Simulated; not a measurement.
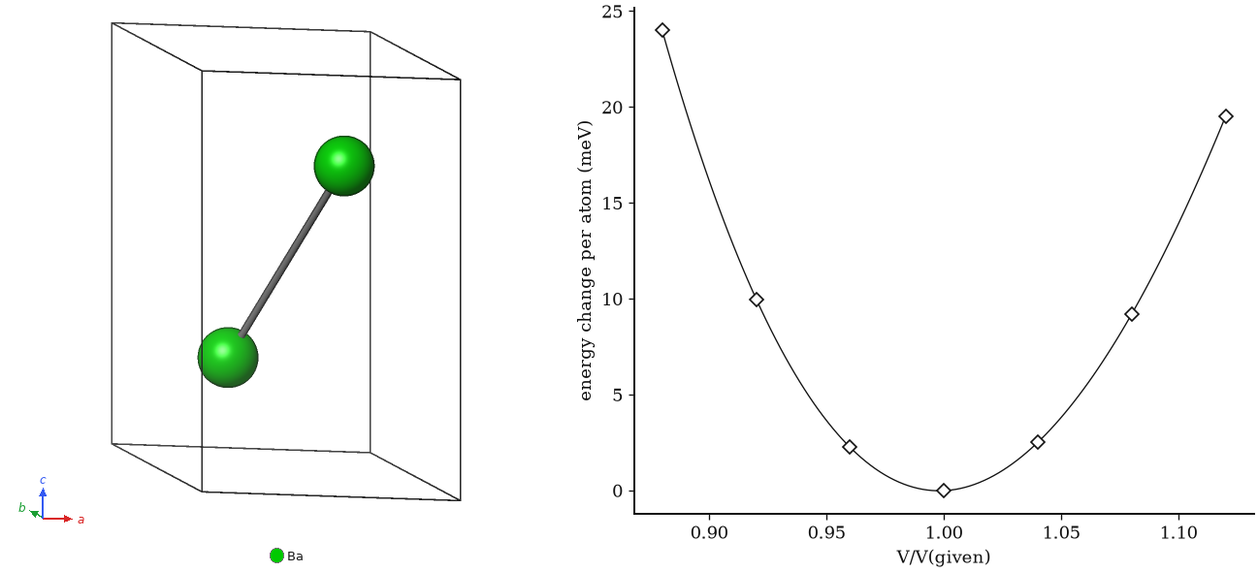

The plot gives the computed energy change per atom against V/V(given) for Ba, space group P6_3/mmc (No. 194). The conventional cell is drawn beside the plot.

Starting cell:
```yaml
crystal:
  lattice:
    - [4.34038, 0.00000, 0.00000]
    - [-2.17019, 3.75888, 0.00000]
    - [0.00000, 0.00000, 7.10121]
  atoms:
    - { symbol: Ba, position: [0.33333, 0.66667, 0.25000] }
    - { symbol: Ba, position: [0.66667, 0.33333, 0.75000] }
```

Calculation: plane-wave DFT, scalar-relativistic PAW made under PBE with cores redone for the functional, no dispersion; the given relaxed cell is scaled uniformly, energy at zero smearing counts from the unscaled cell, pressure at the given Fermi-Dirac smearing is positive in compression. Level: PBEsol, no spin polarisation.

- wave cutoff: 420 eV
- smearing width: 0.1 eV
- k mesh: 10×10×5

V(given) is 57.93 Å³/atom.

From this curve and the settings, what does the calculation give for the pressure at the same points?

The pressure falls from 1.27 GPa at V/V(given) 0.88 to −0.79 GPa at 1.12, and changes sign near 1.01.

```
V/V(given)  pressure (GPa)
      0.88            1.27
      0.92            0.80
      0.96            0.39
      1.00            0.04
      1.04           -0.27
      1.08           -0.55
      1.12           -0.79
```

Run times: 7 timed runs behind this (PBEsol equation of state; inputs of 2 atoms) needed 0.97 to 1.3 s of wall time each (median 1.1 s), on 2 threads of Intel Xeon 6975P-C (Granite Rapids). Launch command: `dft run input.yaml --threads 2 --pin off --max-ram 5120MiB --backend cpu --events-out ev --progress --plain --runs-dir out`. The hosts were shared, and the program was a development build.
